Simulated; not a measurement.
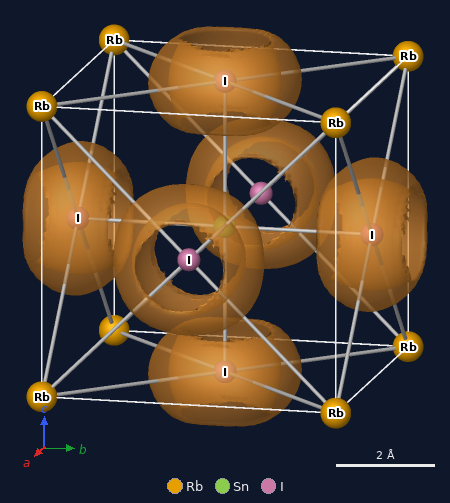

Figure 1: RbSnI$_{3}$. Isosurface of the electron localisation function at 0.75 (orange), seen slightly off an axis. Core shells and regions of very low density are left out. Sticks mark near contacts.

Space group P4/mmm; started from the cubic perovskite prototype, which need not be the ambient phase; changed on purpose from its base cell (uniaxial x strain -1.5%).

These are results of DFT, HSE06, plane waves, PAW, not measurements.

Core electrons are frozen (PAW), and the valence fields are smoothed inside the atomic spheres.

### Identify the bonds, lone pairs and shells in this picture.

The ELF exceeds this value in three regions wrapped around I (the valence shell of each), counted in one cell of 5 atoms. Any copies at cell faces, edges or corners count once. Along the contacts the grid gives the following. Sn–I (3.07 Å): the ELF is about 0.40 at the midpoint and 0.25 at its lowest between the atoms. Rb–I (4.37 Å): the ELF peaks at about 0.80 in the valence shell of I, 1.4 Å from its nucleus, and drops to about 0 between the two atoms; a closed-shell, largely ionic contact.

The HSE06 single point behind this (5 atoms in its input) took 3.6 min of wall time on 2 threads (processor not recorded). Launch command: `dft run input.yaml --threads 2 --pin off --max-ram 2211MiB --backend cpu --events-out ev --progress --plain --runs-dir out`. The program was a development build.
